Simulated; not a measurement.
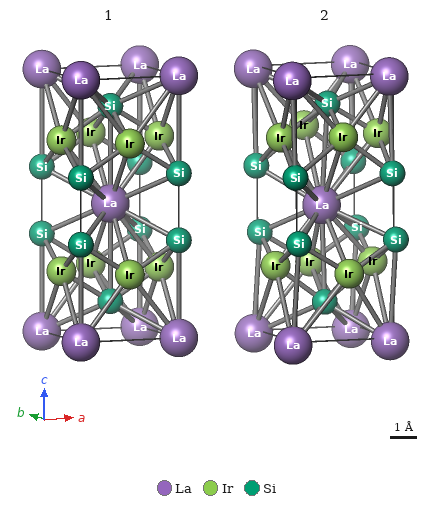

Two geometries of a crystal of LaSi2Ir2 (built on the ThCr2Si2 type): one is the relaxed structure, the other was perturbed away from it. A ball-and-stick model of the conventional cell (2 times the calculation's cell), seen slightly off an axis. Lengths and directions refer to the drawn axes.

Computed with DFT PBE, scalar-relativistic, plane waves, PAW. (plane-wave cutoff 420 eV; k-point mesh 10 × 10 × 10; occupations gaussian; smearing width 0.05 eV; no spin polarisation)

### Which one is perturbed?

Structure 2 is the perturbed one. The cell is strained by +2.1 % roughly along [1 3 1], +0.4 % along [1 3 −2], −0.9 % roughly along [3 −1 0] (volume +1.7 %) and atoms are displaced by up to 0.23 Å (root mean square over those that move 0.19 Å) relative to the cell: La 0.21 Å along [−2 2 −1]. No relaxation follows. Energy change: +217 meV per atom. Pressure: 0.0 GPa before, 2.9 GPa after. The principal stresses (compression positive) are 7.6 GPa roughly along [1 −1 0], 2.2 GPa along [2 3 2], −1.3 GPa along [3 3 −1]. The largest force is 4.7 eV/Å, on an Ir atom. The forces mostly point back along the displacements (cosine −0.83). It is metallic before and after. Among the bonded contacts that change: Ir–La 3.318 → 3.029 to 3.639 Å, La–Si 3.214 → 2.930 to 3.450 Å, Ir–Si 2.428 → 2.228 to 2.638 Å, La–Si 3.861 → 3.813 to 4.020 Å. The space group (tolerance 0.01 Å) goes from I4/mmm (No. 139) to P1 (No. 1).

Wall-clock times with 5 atoms in the input: PBE single point, 50 s; PBE cell relaxation, 83 s. They ran on 4 threads of AMD EPYC (Zen 3). Launch command: `dft run input.yaml --threads 4 --pin off --max-ram 8192MiB --backend cpu --events-out ev --progress --plain --runs-dir out`. Each time covers all that its run computed. The hosts were shared with other jobs. The program was a development build.
